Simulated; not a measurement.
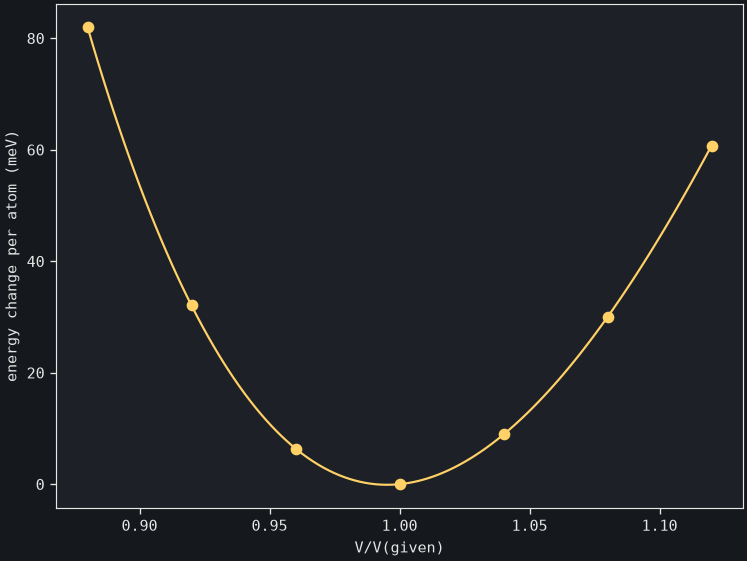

Plotted: energy change per atom against V/V(given).

Method: plane-wave DFT, scalar-relativistic PAW made under PBE with cores redone for the functional, no dispersion; the given relaxed cell is scaled uniformly, energy at zero smearing counts from the unscaled cell, pressure at the given Fermi-Dirac smearing is positive in compression. Level: RPBE, no spin polarisation.

> For which of these solids was it computed?
A. Sb, P6/mmm (No. 191), 28.3 Å³/atom
B. Tl, Pm-3m (No. 221), 37.1 Å³/atom
C. Yb, Pm-3m (No. 221), 43.5 Å³/atom

A, Sb: energy change per atom from 0.00 meV to 82.00 meV, V0 28.12 Å³/atom, B0 55.2 GPa. The others give: Yb, energy change per atom from 0.00 meV to 20.32 meV, V0 43.01 Å³/atom, B0 10.2 GPa; Tl, energy change per atom from 0.00 meV to 35.01 meV, V0 37.08 Å³/atom, B0 16.5 GPa.

Time and hardware: 21 timed runs behind this (RPBE equation of state) needed 0.65 to 4.9 s of wall time each (median 0.87 s), on 2 threads (processor not recorded). The program was a development build.
